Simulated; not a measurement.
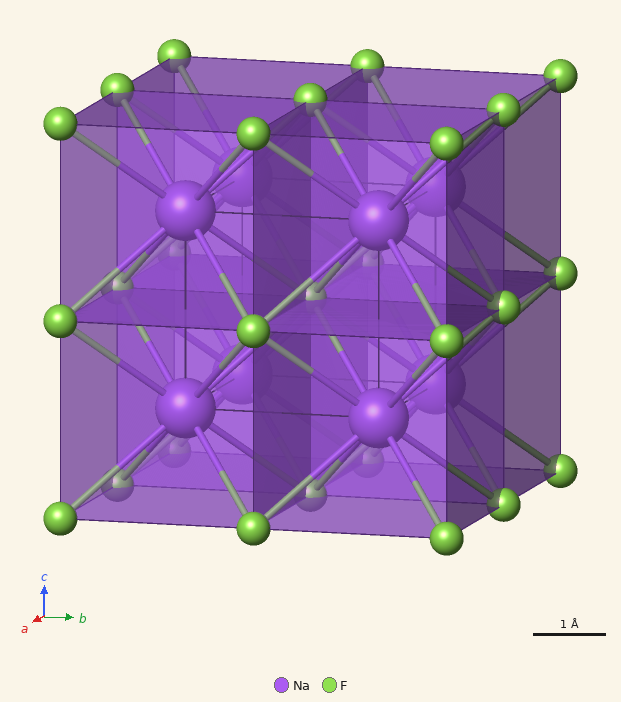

*The input geometry (polyhedral view of the cell of the calculation, seen slightly off an axis; polyhedra are completed across the faces of the cell).*

**Band-structure calculation, with input and output: NaF**

System: NaF (P4/mmm, 2 atoms in the cell).
Method: DFT, PBE, plane waves, PAW, no spin polarisation.

The structure was built on a prototype by a generator. The geometry comes from this level: r2SCAN (a point of a series of strains). It belongs to a series of runs on one base structure; here: epitaxial_xy strain +0.4%.

### Input file
```yaml
crystal:
  lattice:
    - [2.8035417653, 0.0, 0.0]
    - [0.0, 2.8035417653, 0.0]
    - [0.0, 0.0, 2.7925406604]
  atoms:
    - { symbol: Na, position: [0.0, 0.0, 0.0] }
    - { symbol: F, position: [0.5, 0.5, 0.5] }
kpoints:
  mp_grid: { grid: [10, 10, 10] }
  band_path:
    path: [[0.0, 0.0, 0.0], [0.0, 0.5, 0.0], [0.5, 0.5, 0.0], [0.5, 0.5, 0.5]]
    npoints: 1
hamiltonian:
  xc: pbe
scf:
  occupations: { method: fermi_dirac, width: 0.02 }
  n_extra_bands: 4
output:
  forces: true
  stress: true
  eigenvalues: true
  write_density: true
  write_potential: true
  elf: true
  volumetric_format: npy
```

Hardware: 4 threads of an x86-64 CPU, shared host.

Command:
```bash
dft run input.yaml --threads 4 --pin off --max-ram 3686MiB --backend cpu --events-out ev --progress --plain --runs-dir out
```

### Log
```
scf.n_extra_bands = 4 over 8 filled bands (N_el = 16.0): the run solves 12 bands
Engine: dft, x86_64-unknown-linux-gnu
Pseudopotentials: kind: paw
Pseudopotential: Na, paw, valence charge 9, recommended cutoff 420 eV (normal), Na.paw
Pseudopotential: F, paw, valence charge 7, recommended cutoff 420 eV (normal), F.paw
Functional definition: PBE
  parameter kappa = 0.804
  parameter beta = 0.06672455060314922
  exchange = pbe_x(kappa = kappa, mu = beta*pi^2/3)
  correlation = pbe_c(beta = beta)
Crystal: 2 atoms, lattice volume = 21.949 Å³
Basis set: ecut = 420 eV, 437 PW (Γ), exchange–correlation on 40×40×40 points (8 copies of the dense FFT grid, shifted against one another)
Bands: 12, of which v1, the nominal top of the filled ones, is band 8 counted from 1 (7 counted from 0)
Symmetry: 16 space group operations
Space group: P4/mmm (ITA 123), of the structure as read, at distance tolerance 2.8e-5 Å
k-points: 126 of 1000
Non-local potential: Na, projectors of the file, l = 0: 3, l = 1: 2, l = 2: 1
Non-local potential: F, projectors of the file, l = 0: 2, l = 1: 2, l = 2: 1
PAW form: soft (Blöchl's): semilocal exchange-correlation on the pseudo side does not see the compensation charge
PAW one-centre angular grid: Na, 110 points (default); XC on 64 Gauss nodes
PAW one-centre angular grid: F, 110 points (default); XC on 64 Gauss nodes
Initial density: superposition of atomic densities (neutral atoms: chi_scale 0, normalization atom), corrected by the library's trained network
Initial wavefunctions: pseudopotential atomic-orbital guess
Functional: x = pbe(κ = 0.804, μ = 0.2195149727645171), c = pbe(β = 0.06672455060314922)
SCF iter   1: F=—  HF=-2297.096344 eV  |F-HF|=—  |Δ(HF+E_count)|=         —  Δρ=1.16e-3  dr2=3.61e-4  ethr=1.77e-3  ⟨swp⟩=5.9  Hψ=8444  notcnv=0
preconditioner: auto → none  [insulator: Δε(μ)=6.036 eV  Ē_g=27.221 eV  σ=0.020 eV  W_gap=1.00  n_scr=6 (ndim 8)  ℏωp=29.7 eV  f_vac=0.034  D(μ)=0.00/eV (n_scr^D=0)  ε∞_Penn≈2.2]
SCF iter   2: F=—  HF=-2297.095826 eV  |F-HF|=—  |Δ(HF+E_count)|=   5.17e-4  Δρ=5.24e-4  dr2=4.15e-5  ethr=2.26e-6  ⟨swp⟩=2.0  Hψ=3903  notcnv=0
SCF iter   3: F=—  HF=-2297.095710 eV  |F-HF|=—  |Δ(HF+E_count)|=   1.16e-4  Δρ=2.16e-4  dr2=4.77e-6  ethr=2.60e-7  ⟨swp⟩=2.1  Hψ=2342  notcnv=0
SCF iter   4: F=—  HF=-2297.095716 eV  |F-HF|=—  |Δ(HF+E_count)|=   5.95e-6  Δρ=1.03e-4  dr2=1.61e-6  ethr=2.98e-8  ⟨swp⟩=2.0  Hψ=2016  notcnv=0
iter 5 did not close the SCF: its close was put off for the readings that it lacked (scf_convergence_deferred on its scf_iter line)
SCF iter   5: F=-2297.095716 eV  HF=-2297.095716 eV  |F-HF|=1.51e-9  |Δ(HF+E_count)|=   3.78e-8  Δρ=1.80e-5  dr2=4.99e-8  ethr=1.01e-8  ⟨swp⟩=2.9  Hψ=2462  notcnv=0
SCF iter   6: F=-2297.095716 eV  HF=-2297.095716 eV  |F-HF|=2.67e-8  |Δ(HF+E_count)|=   3.57e-8  Δρ=1.45e-5  dr2=3.04e-8  ethr=3.12e-10  ⟨swp⟩=5.0  Hψ=7720  notcnv=0
SCF 1 converged in 6 iterations: F = -2297.095716 eV  dr2 = 3.04e-8
  greatest PAW one-centre occupation: 0.999 electrons in one spin orbital (limit 2), on the Na atom at site 0 (counted from 0), in its partial waves of l = 0
NSCF: frozen V_eff on 4 k-points
SCF converged after 6 iterations
Free energy (F): -2297.095716 eV
Harris-Foulkes:  -2297.095716 eV  (|F-HF|=2.67e-8)
Internal energy: -2297.095716 eV  (E = F + TS)
E sigma→0 (E₀):  -2297.095716 eV
Fermi energy:    5.935120 eV
--- Per-component energies (eV) ---
  E_band       = -217.159032
  E_kinetic    = 329.585360
  E_local      = -1570.754066  (includes V_loc(G=0)·N_el)
  E_nonlocal   = 188.654772
  E_hartree    = 547.770069
  E_xc         = -120.377221
  E_vxc        = -154.447624  (∫ρ·V_xc dr)
  E_paw        = -463.655385  (= ΣΔE_a)
  E_vpaw       = -105.744599  (= ΣTr[D̂ρ^β])
  E_aug_tail   = 0.001917  (compensation charges beyond the density's cutoff)
  E_ewald      = -1208.321163
  E_smearing   = -0.000000  (= −TS)
  E_closure    = 0.000000  (closes the sum)
  Σ components = -2297.095716   (vs F -2297.095716, Δ=0.00e0)
--- Forces (eV/Å), atoms counted from 1 ---
  atom   1  Na    -0.00000000    -0.00000000     0.00000000
  atom   2  F     -0.00000000     0.00000000     0.00000000
  max |Σ_I F_I| component: 3.90e-30 eV/Å
--- Stress (GPa, compression-positive) ---
        3.730998       0.000000       0.000000
        0.000000       3.730998       0.000000
        0.000000       0.000000       4.387386
  P = ⅓ Tr σ = 3.9498 GPa (39.498 kbar)
--- Band table (eV; the first three rows and the last of 126) ---
  k-point 0: bands = ["-45.3915", "-17.1810", "-17.1810", "-17.1795", "-16.9937", "2.5245", "2.5245", "2.5524", "8.9525", "18.5901", "18.6641", "26.7215"]
  k-point 1: bands = ["-45.3889", "-17.3545", "-17.1781", "-17.1781", "-16.8126", "2.2704", "2.5364", "2.5364", "9.2957", "18.5115", "18.7798", "26.6898"]
  k-point 2: bands = ["-45.3821", "-17.5750", "-17.1704", "-17.1704", "-16.5745", "1.6183", "2.5688", "2.5688", "10.1740", "17.9730", "19.3482", "26.6043"]
  k-point 125: bands = ["-45.3170", "-17.3693", "-17.3614", "-17.3614", "-16.2337", "1.2203", "1.2297", "1.2297", "17.2511", "17.2544", "17.2544", "22.2157"]
```

### File bands.tsv
```
# k_distance	band_0	band_1	band_2	band_3	band_4	band_5	band_6	band_7	band_8	band_9	band_10	band_11
# fermi_ev = 5.935120
# lock_threshold_ev = 1e-6
# [0, 0, 0] at k_distance = 0.000000
# [0, 0.5, 0] at k_distance = 1.120580
# [0.5, 0.5, 0] at k_distance = 2.241160
# [0.5, 0.5, 0.5] at k_distance = 3.366154
# levels_relative_to = fermi_ev
# free_energy_ev = -2297.095716
# largest_residual_norms_ev = 2.979e-4 3.068e-4 4.240e-4 3.975e-4 5.656e-4 4.370e-4 5.401e-4 5.048e-4 8.479e-4 7.893e-4 8.597e-4 3.429e-4
0.000000	-51.326606	-23.116116	-23.116116	-23.114631	-22.928867	-3.410581	-3.410581	-3.382754	3.017372	12.654939	12.729010	20.786420
1.120580	-51.300470	-23.855655	-23.086403	-23.085238	-22.107815	-5.697866	-3.284371	-3.257075	7.759828	8.753369	16.855624	18.120919
2.241160	-51.276175	-23.351492	-23.351492	-23.062043	-22.410537	-4.940986	-4.940986	-3.051896	8.876454	12.140924	12.140924	12.573917
3.366154	-51.252113	-23.304430	-23.296566	-23.296566	-22.168833	-4.714807	-4.705408	-4.705408	11.315945	11.319294	11.319294	16.280535
```

### File rho_z.tsv
```
# z_ang	rho[e/angstrom^3]
# format = dft-planar-average/11
# lattice	2.803541765	0.000000000	0.000000000
# lattice	0.000000000	2.803541765	0.000000000
# lattice	0.000000000	0.000000000	2.792540660
# sites	2
# site	11	0.000000000	0.000000000	0.000000000
# site	9	1.401770883	1.401770883	1.396270330
0.000000	1.458694e0
0.139627	1.307312e0
0.279254	9.331111e-1
0.418881	5.320445e-1
0.558508	2.877463e-1
0.698135	2.397657e-1
0.837762	3.247143e-1
0.977389	5.178791e-1
1.117016	7.944140e-1
1.256643	1.047821e0
1.396270	1.150980e0
1.535897	1.047821e0
1.675524	7.944140e-1
1.815151	5.178791e-1
1.954778	3.247143e-1
2.094405	2.397657e-1
2.234033	2.877463e-1
2.373660	5.320445e-1
2.513287	9.331111e-1
2.652914	1.307312e0
```

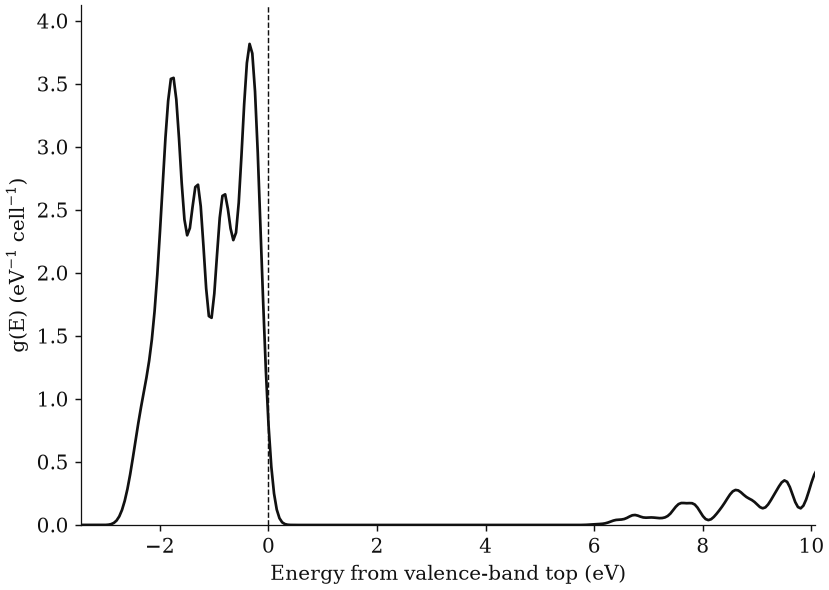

*Density of states (the curve is built from the levels of the k mesh with Gaussians 0.3 eV wide, which also blur the band edges), with energies from the valence-band top.*

There is a gap of 6.07 eV on the k-point mesh. Small ripples come from the finite k-point mesh.

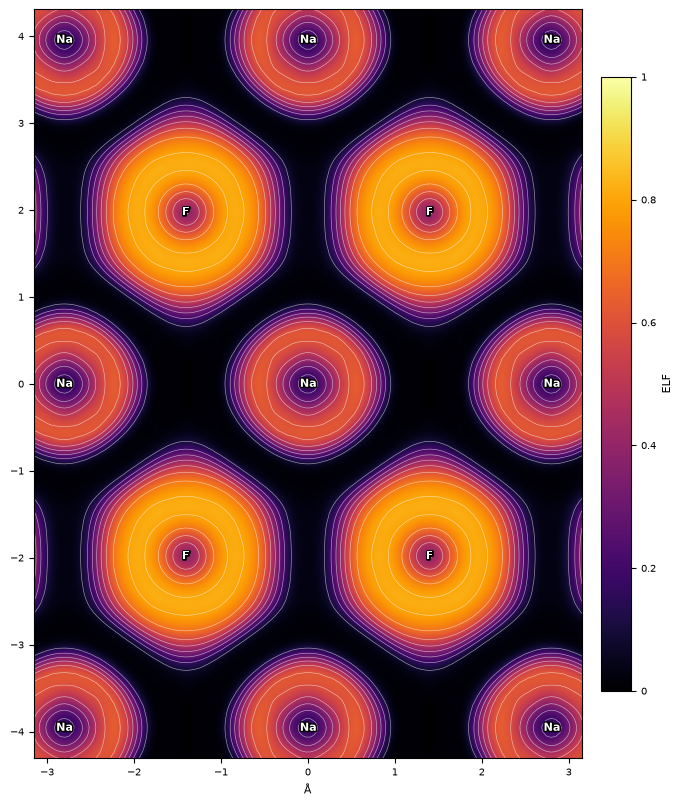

*ELF on the (011) plane of the conventional cell.*

The plane passes through Na and F nuclei. Na–F (2.42 Å): the ELF is about 0.05 at the midpoint (ionic bonding with no shared pair). The strong features right at Na lie inside the PAW spheres (semicore, d or f shells) and say nothing about bonding. The plotted fields are those of the smooth pseudo-waves, so they aren't physical inside the PAW spheres.

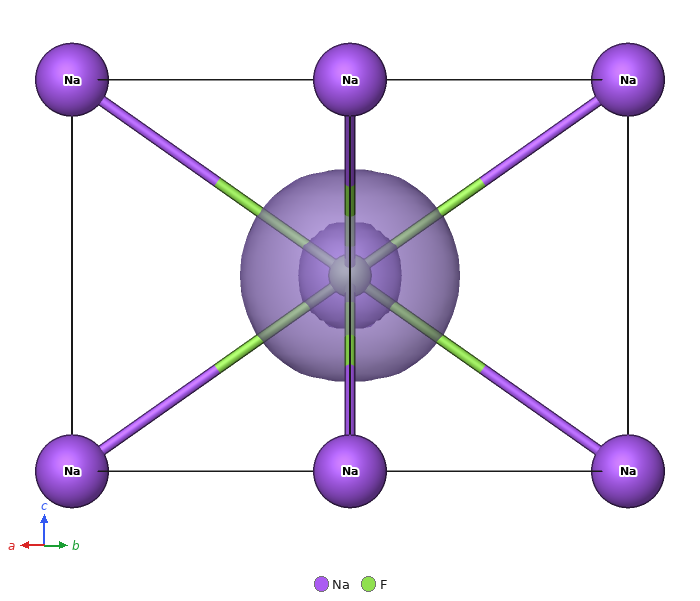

*Isosurface of the electron localisation function at 0.75 (purple), seen along [110]. Only the valence region is drawn (cores and ρ < 0.01 e/Å³ removed). Sticks mark near contacts. The outline is the cell set on symmetry axes.*

Values along some short contacts:

### Results in brief

```tsv
quantity	value
outcome	converged
space group (tolerance 0.01 Å)	P4/mmm (123)
electrons treated	16
free energy	−2297.0957 eV
Fermi energy	5.935 eV
gap on the k-point mesh	6.07 eV
pressure	3.95 GPa
largest force (length of the vector)	under 0.001 eV/Å
wall time	1.8 s (CPU time 5.1 s)
peak memory	0.32 GiB
```
